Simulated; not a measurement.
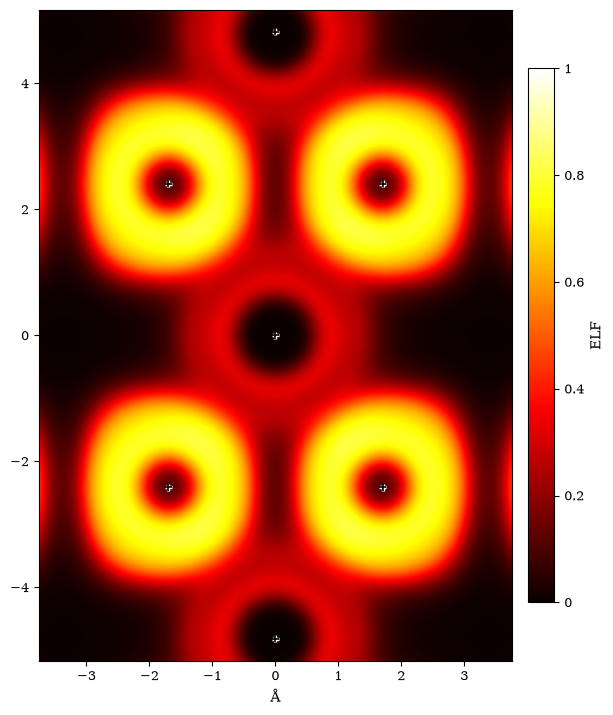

The electron localisation function on a plane through atoms (crosses mark nuclei in the plane).

Theory: DFT, PBE, plane waves, PAW.

Candidates:
A. SnSe2, a = 6.81 Å, b = 6.81 Å, c = 6.81 Å, α = 90.00°, β = 90.00°, γ = 90.00°. Space group Fm-3m; started from the fluorite prototype, which need not be the ambient phase.
B. MgZnO2, a = 4.53 Å, b = 4.63 Å, c = 4.50 Å, α = 90.00°, β = 90.00°, γ = 90.00°. Space group C222; started from the ordered alloy on zincblende lattice prototype, which need not be the ambient phase; changed on purpose from its base cell (shear xy strain -2.1%); computed pressure about 5 GPa in this cell.
C. Cu2O, a = 3.60 Å, b = 3.60 Å, c = 5.28 Å, α = 90.00°, β = 90.00°, γ = 90.00°. Space group I4/mmm; started from the antifluorite prototype, which need not be the ambient phase; changed on purpose from its base cell (uniaxial x strain +3.6%); computed without spin polarisation.

### Which system is this?

Candidate A: SnSe2 on the (110) plane of the conventional cell, which holds Sn and Se. Sn–Se (2.95 Å): the ELF is about 0.45 at the midpoint and 0.30 at its lowest between the atoms.

Run times: 3 timed runs behind this (PBE single point; inputs of 3 to 4 atoms) needed 5 to 6.5 s of wall time each, on 4 threads of Intel Xeon at 2.5 GHz (Skylake/Cascade Lake), where recorded. Some hosts were shared, so the times are rough. The program was a development build.
